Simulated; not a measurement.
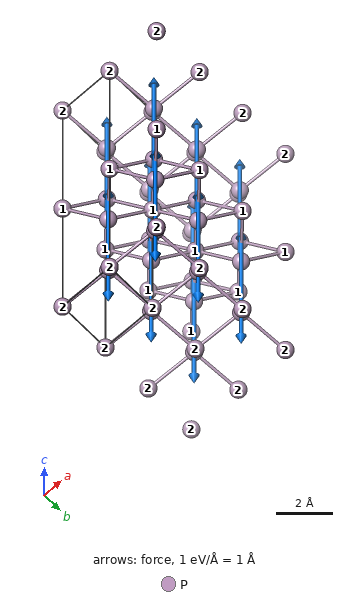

Starting geometry of a crystal of P (a generated structure, set up in P6_3/mmc) (coarse preliminary run) with the computed forces as blue arrows. Style: ball-and-stick. Shown: the cell of the calculation, repeated 2 × 3 × 1 with one cell outlined, from a free direction.

Computed with an electronic-structure code, DFT PBE, scalar-relativistic, plane waves, PAW. Set-up: plane-wave cutoff 420 eV; k-point mesh 6 × 6 × 2; occupations gaussian; smearing width 0.1 eV; no spin polarisation; cell and atoms relaxed; force threshold 0.04 eV/Å; at most 70 steps.

Is this structure relaxed? If not, where do the atoms go?

It isn't relaxed: the largest force vector, on P atoms, is 3.50 eV/Å. The atoms end up moving mostly along the starting forces (cosine between the two patterns 1.00). Over 6 accepted moves (8 points after the start) the energy falls by 604 meV per atom. Largest force component: 3.5 eV/Å at the start, 0.0054 eV/Å at the end. Pressure: 45.44 GPa at the start and 0.02 GPa at the end. At 2 points the geometry stayed and the basis and grid were re-selected for the new cell (energy shift of 7.9 meV per atom at most each time). The largest moves relative to the cell, 0.15 Å, are those of P atoms. The drawn cell changes as follows: a = b 3.270 → 3.618 Å (+10.6 %), c 8.323 → 9.237 Å (+11.0 %); the volume changes by +35.9 %. Among the contacts that change: P–P 2.751 → 3.271 Å, P–P 2.137 → 2.439 Å, P–P 2.161 → 2.101 Å. Bond angles that change, for instance: P–P–P 99.9° → 95.8°, P–P–P 80.1° → 84.2°, P–P–P 117.9° → 121.1°. The space group stays P6_3/mmc (No. 194).

Limits of the set-up: the k-point mesh may be coarse for a cell with partly filled bands.

Cost: the PBE cell relaxation behind this (6 atoms in its input) needed 16 s (wall time) on one thread of Arm Neoverse V2, with a peak memory of 0.33 GiB. The command was `dft run input.yaml --threads 1 --pin off --max-ram 2560MiB --backend cpu --events-out ev --progress --plain --runs-dir out`. The host was shared, and the program was a development build.
